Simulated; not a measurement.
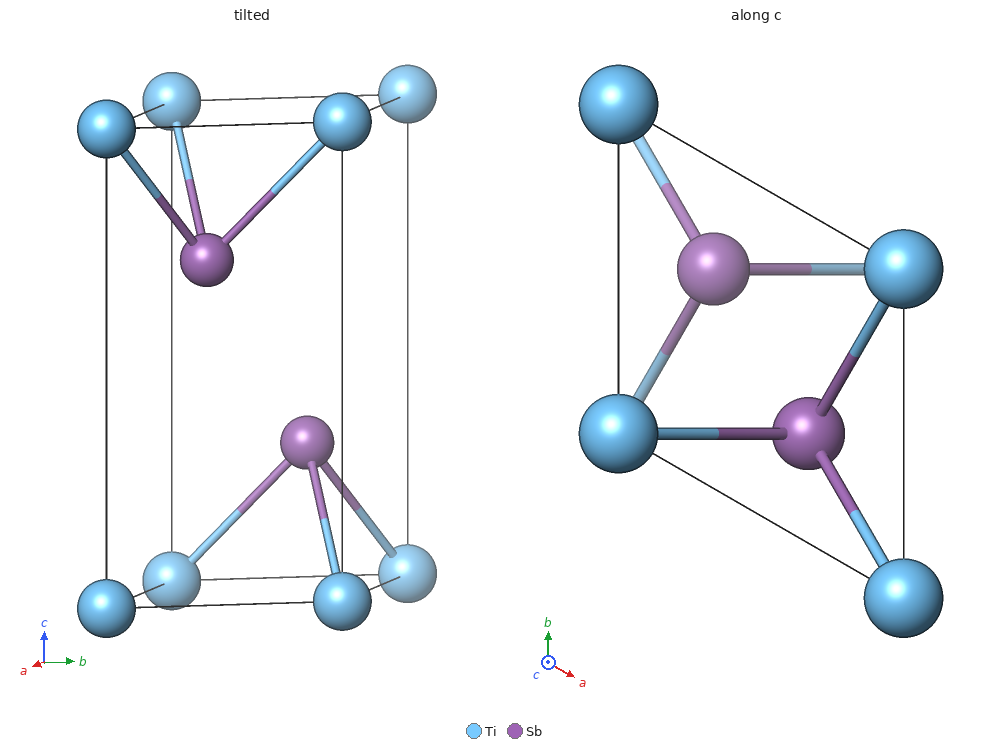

Shown here is a ball-and-stick view of the crystal, taken slightly off an axis and along the c axis. One conventional unit cell is framed, with atoms on its boundary repeated.

TiSb2, space group P-3m1 (No. 164), a = 3.435 Å, b = 3.435 Å, c = 6.811 Å, α = 90.00°, β = 90.00°, γ = 120.00°. The structure was taken from a structure type filled with these elements by a generator (whether the compound takes this form wasn't checked). Earlier steps of the study, as a rule a relaxation of our own, may have changed the cell and positions, so they can lie some per cent off the listed ones. A calculation with the program used it as input.

This one geometry was computed with an electronic-structure code (DFT, plane waves, PAW) at four levels of theory: LDA, r2SCAN, PBEsol and PBE with spin-orbit coupling.

Which level gives the highest pressure at this volume, and what does that say about its equilibrium volume?

Answer. Highest: PBE with spin-orbit coupling (0.1 GPa), which points to the largest equilibrium volume. Lowest, with the smallest volume: LDA (-5.5 GPa). Levels within 0.5 GPa of each other can't be told apart.

How does the band gap change with the level of theory?

Answer. All levels give a metal.

Collect the results in a table.

Answer.
| level | cutoff (eV) | k-mesh of the run's cell | gap (eV) | pressure (GPa) |
| --- | --- | --- | --- | --- |
| LDA | 420 | 10×10×6 | metal | -5.5 |
| r2SCAN | 500 | 10×10×6 | metal | -0.7 |
| PBEsol | 420 | 10×10×6 | metal | -3.6 |
| PBE with spin-orbit coupling | 420 | 10×10×6 | metal | 0.1 |

Gaps are taken on the k-mesh, the band path or extra points of each run.

Wall times with 3 atoms in the input: PBEsol single point, 4 s; LDA single point, 4.2 s; r2SCAN single point, 12 s; PBE single point with spin-orbit coupling, 40 s. They ran on 2 threads of Arm Neoverse V1. Launch command: `dft run input.yaml --threads 2 --pin off --max-ram 2662MiB --backend cpu --events-out ev --progress --plain --runs-dir out`. The times give a sense of scale, and aren't a controlled comparison. The hosts were shared with other jobs. The program was a development build.
